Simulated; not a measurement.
System: Mg7O8 (defect cell), 15 atoms in the cell.

```yaml
crystal:
  lattice:
    - [0.00000, 4.22703, 4.22703]
    - [4.22703, 0.00000, 4.22703]
    - [4.22703, 4.22703, 0.00000]
  atoms:
    - { symbol: Mg, position: [0.00000, 0.00000, 0.50000] }
    - { symbol: Mg, position: [0.00000, 0.50000, 0.00000] }
    - { symbol: Mg, position: [0.00000, 0.50000, 0.50000] }
    - { symbol: Mg, position: [0.50000, 0.00000, 0.00000] }
    - { symbol: Mg, position: [0.50000, 0.00000, 0.50000] }
    - { symbol: Mg, position: [0.50000, 0.50000, 0.00000] }
    - { symbol: Mg, position: [0.50000, 0.50000, 0.50000] }
    - { symbol: O, position: [0.25000, 0.25000, 0.25000] }
    - { symbol: O, position: [0.26454, 0.26454, 0.73546] }
    - { symbol: O, position: [0.26454, 0.73546, 0.26454] }
    - { symbol: O, position: [0.26454, 0.73546, 0.73546] }
    - { symbol: O, position: [0.73546, 0.26454, 0.26454] }
    - { symbol: O, position: [0.73546, 0.26454, 0.73546] }
    - { symbol: O, position: [0.73546, 0.73546, 0.26454] }
    - { symbol: O, position: [0.75000, 0.75000, 0.75000] }
```

Level of theory: DFT with r2SCAN, PAW plane waves, spin-polarised, 5×5×5 k mesh, 500 eV cutoff, Fermi-Dirac smearing of 0.1 eV.

What Bader charges does it give?

The Bader charges are Mg +1.75 e and O from −1.72 to −1.46 e. Electrons move from Mg to O, 12.2 e a cell. The charges of the O atoms differ by up to 0.25 e, so they sit on unlike sites. O has the largest basins, 14.9 Å³ on average, and Mg the smallest, 4.5 Å³.

The atoms aren't at rest in this cell (largest force 0.6 eV/Å), so the relaxed material can differ.

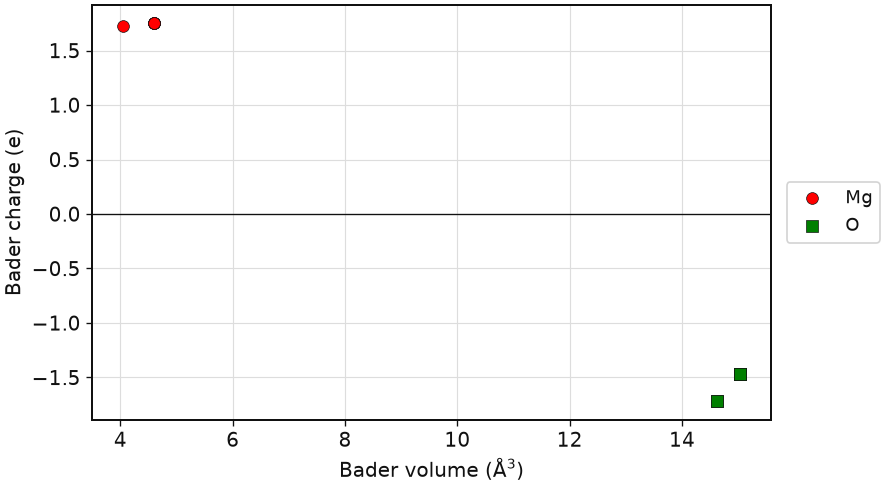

Bader charges of the atoms (positive: electrons lost), against the volumes of their basins.

Run time: the run behind this (15 atoms in its input) needed 56 s on 2 threads (processor not recorded). The program was a development build.
